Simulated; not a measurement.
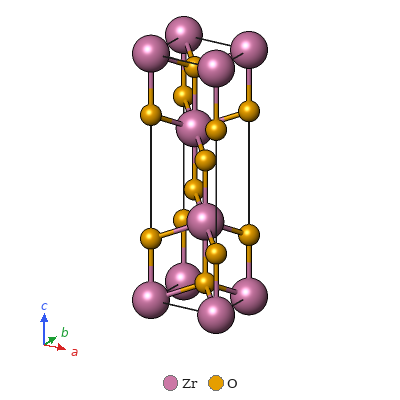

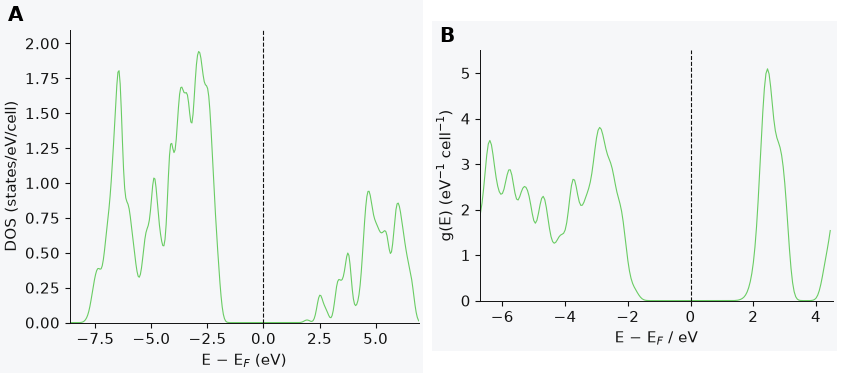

The first picture shows a structure, the second two computed total densities of states of different materials (energies from the Fermi level, put mid-gap where there is a gap; curves built from the levels of the k mesh are broadened by Gaussians of 0.3 to 0.4 eV). The structure was calculated with DFT, PBE, plane waves, PAW, no spin polarisation.

Which plot belongs to the structure shown?

Answer. B. The structure is ZrO2, space group R-3m, 3 atoms in the cell, fluorite type, epitaxial (111) strain −1.2%, and the calculation gives a gap of 3.4 eV. The other plot: A is AlN, space group R3m (No. 160), 2 atoms in the cell, zincblende type, shear (111) strain +1.5% (r2SCAN, gap 3.9 eV).

Wall times: PBE single point (3 atoms), 0.75 s; r2SCAN single point (2 atoms), 1.8 s. They ran on 4 threads (processor not recorded). This isn't a like-for-like benchmark. The program was a development build.
